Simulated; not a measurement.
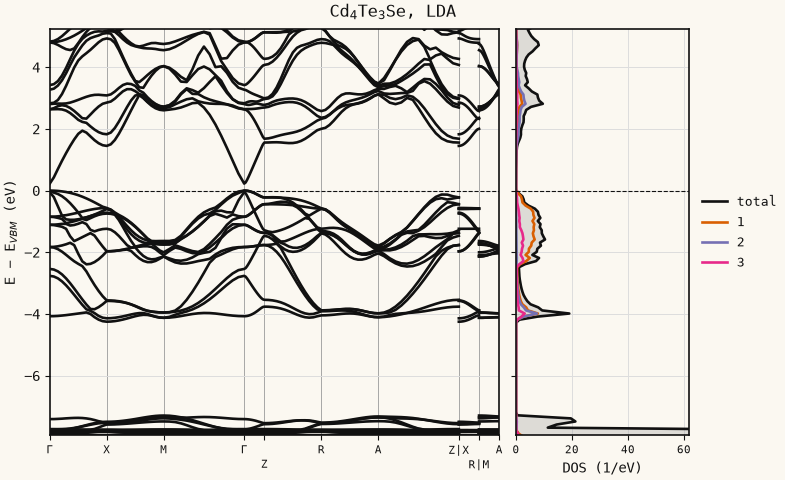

Band structure and density of states. Energies are counted from the top of the valence band. The partial curves are projected on Löwdin-orthogonalised atomic shells; they sum to less than the total at higher energies, where shells without a projector contribute.

The material is Cd4Te3Se, space group P-4m2 (No. 115), 8 atoms in the cell.

Level of theory: DFT LDA, scalar-relativistic, plane waves, PAW, no spin polarisation, 8×8×4 k mesh, Gaussian smearing of 0.02 eV.

Question: The numbered curves are projections. Which is which? The candidates: Cd 5s, Se 4p, Te 5p.

Answer: 1 is Te 5p; 2 is Cd 5s; 3 is Se 4p.

Question: Metal, semiconductor or insulator, and what is the gap?

Answer: The material is gapped. The gap along this path is 0.23 eV and direct: both edges lie at Γ.

The structure is an invented one, so it need not be a known or stable phase. Spin-orbit coupling is left out, which matters for Te.

The LDA single point behind this (8 atoms in its input) took 6.7 min on one thread of Intel Xeon Platinum 8488C (Sapphire Rapids), with a peak memory of 1.9 GiB. The host was shared, so the time is rough. The program was a development build.
